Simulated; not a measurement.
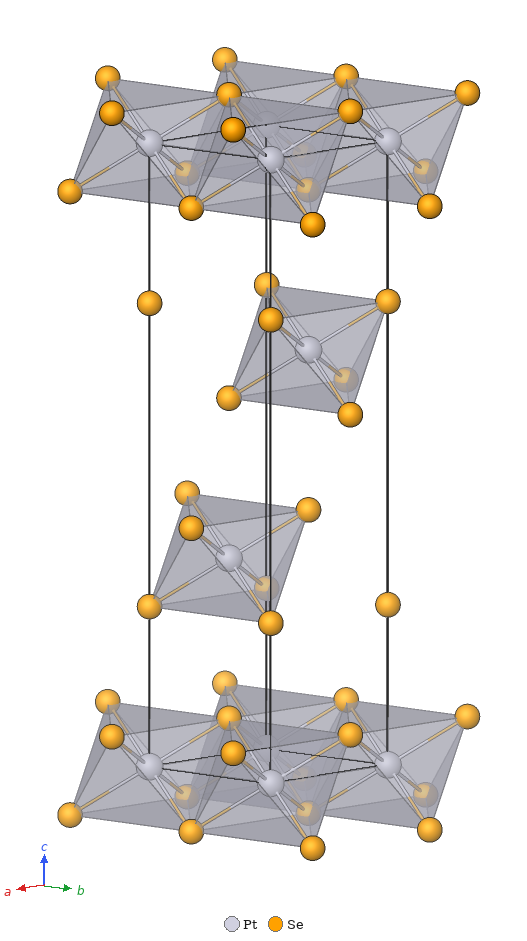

Drawn in the polyhedral manner and seen from a general direction. Atoms at the boundary of the conventional unit cell (the box) are drawn once for each face, edge or corner they touch. A few atoms beyond the faces are included.

PtSe$_{2}$, space group R-3m (No. 166), a = 3.69 Å, b = 3.69 Å, c = 17.28 Å, α = 90.00°, β = 90.00°, γ = 120.00°.

Level of theory: DFT, HSE06 with spin-orbit coupling, plane waves, PAW. Settings were a basis cut at 420 eV, k-points about 0.50 Å⁻¹ apart, Fermi-Dirac smearing of 0.02 eV, no moments seeded, so the run stays non-magnetic, spinor wavefunctions.

**Metal, semiconductor or insulator?**

A semiconductor at this level, with a gap of 0.75 eV, indirect; the smallest direct gap is 1.43 eV.

Origin of the cell: a structure type filled with these elements by a generator (whether the compound takes this form wasn't checked). Earlier steps of the study, as a rule a relaxation of our own, may have changed the cell and positions, so they can lie some per cent off the listed ones. It went into a calculation with the program.

Time and hardware: the run behind this (3 atoms in its input) needed 8.3 min of wall time on 2 threads of Arm Neoverse V1, with a peak memory of 1.8 GiB. Command: `dft run input.yaml --threads 2 --pin off --max-ram 2211MiB --backend cpu --events-out ev --progress --plain --runs-dir out`. The host was shared with other jobs. The program was a development build.
